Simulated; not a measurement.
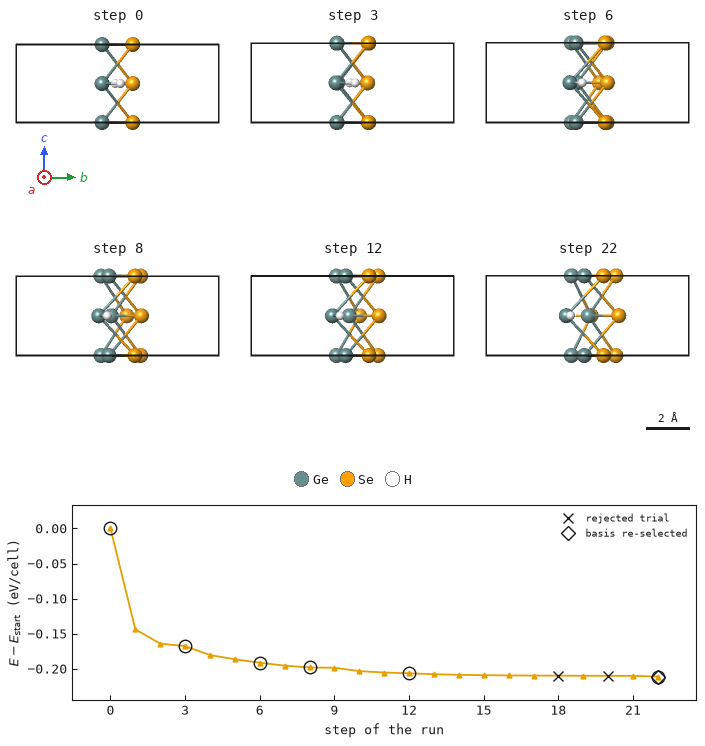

Frames of a relaxation of a wire of composition Ge2HSe2, marked on the history of the run. A ball-and-stick model of the cell of the calculation, with the vacuum cut short, seen along the a axis.

Case: zigzag ribbon, 4 formula units a period, edges capped with H, edge spins opposed.

Method: DFT PBE, scalar-relativistic, plane waves, PAW.

The input:
```yaml
crystal:
  lattice:
    - [22.1, 0.0, 0.0]
    - [0.0, 10.7, 0.0]
    - [0.0, 0.0, 3.6694138038]
  atoms:
    - { symbol: Ge, position: [0.3069681692, 0.4325859159, 0.0] }
    - { symbol: Ge, position: [0.4507602765, 0.4325859159, 0.5] }
    - { symbol: Ge, position: [0.5945523838, 0.4325859159, 0.0] }
    - { symbol: Ge, position: [0.7383444911, 0.4325859159, 0.5], spin: -1.0 }
    - { symbol: Se, position: [0.2590374668, 0.5674140841, 0.5], spin: 1.0 }
    - { symbol: Se, position: [0.4028295741, 0.5674140841, 0.0] }
    - { symbol: Se, position: [0.5466216814, 0.5674140841, 0.5] }
    - { symbol: Se, position: [0.6904137887, 0.5674140841, 0.0] }
    - { symbol: H, position: [0.7959414171, 0.513595453, 0.5] }
    - { symbol: H, position: [0.2040585829, 0.4900867987, 0.5] }
basis:
  ecutwfc: 420
kpoints:
  mp_grid: { grid: [1, 1, 15] }
hamiltonian:
  xc: pbe
scf:
  occupations: { method: gaussian, width: 0.05 }
output:
  forces: true
  stress: true
  eigenvalues: true
  populations: true
  write_density: true
  write_potential: true
  elf: true
  volumetric_format: npy
magnetization:
  spin_polarized: true
relax:
  adjacent_minimum: "off"
  f_tol: 0.02
  max_steps: 45
  cell: { fix: [a, b, alpha, beta, gamma], stress_tol: 0.03 }
```

Run as
```bash
dft run input.yaml --threads 4 --pin off --max-ram 11264MiB --backend cpu --events-out ev --progress --plain --runs-dir out
```

What happens along the run?

The atom that moves furthest relative to the centre of the atoms is H10 (1.09 Å). Largest moves by element: H 1.09 Å, Ge 0.80 Å, Se 0.75 Å. Along the periodic axis the drawn cell goes c 3.669 → 3.749 Å (+2.2 %). Near-neighbour distances that change, for instance: Ge2–Se7 2.563 → 2.470 Å, Ge3–Se8 2.563 → 2.484 Å, Ge1–Se6 2.563 → 2.494 Å, Ge1–Se5 2.563 → 2.632 Å. Bond angles that change, for instance: Ge1–Se6–Ge2 91.4° → 81.4°, Ge2–Se7–Ge3 91.4° → 85.3°, Se6–Ge2–Se7 91.4° → 96.3°. After 19 accepted moves (22 points after the start) the energy has fallen by 0.211 eV per cell of the calculation. Largest force component: 0.88 eV/Å at the start, 0.0099 eV/Å at the end. The line search rejected the trial steps at points 18, 20 of the run, counted from 0. At 1 point the geometry stayed and the basis and grid were re-selected for the new cell (energy shift of 1.1 meV per cell of the calculation at most each time). The program noted that the starting moments weren't kept. Energy changes below include the shifts from bases selected anew. From step 0 to 3: Ge4 moves most (0.18 Å), energy −0.168 eV per cell of the calculation. From step 3 to 6: H9 moves most (0.38 Å), energy −23.6 meV per cell of the calculation. From step 6 to 8: H10 moves most (0.28 Å), energy −6.8 meV per cell of the calculation. From step 8 to 12: H10 moves most (0.19 Å), energy −8.3 meV per cell of the calculation. From step 12 to 22: H10 moves most (0.32 Å), energy −4.8 meV per cell of the calculation.

The PBE cell relaxation behind this (10 atoms in its input) needed 19 min (wall time) on 4 threads of Intel Xeon Platinum 8375C (Ice Lake), with a peak memory of 2.4 GiB. The host was shared, and the program was a development build.
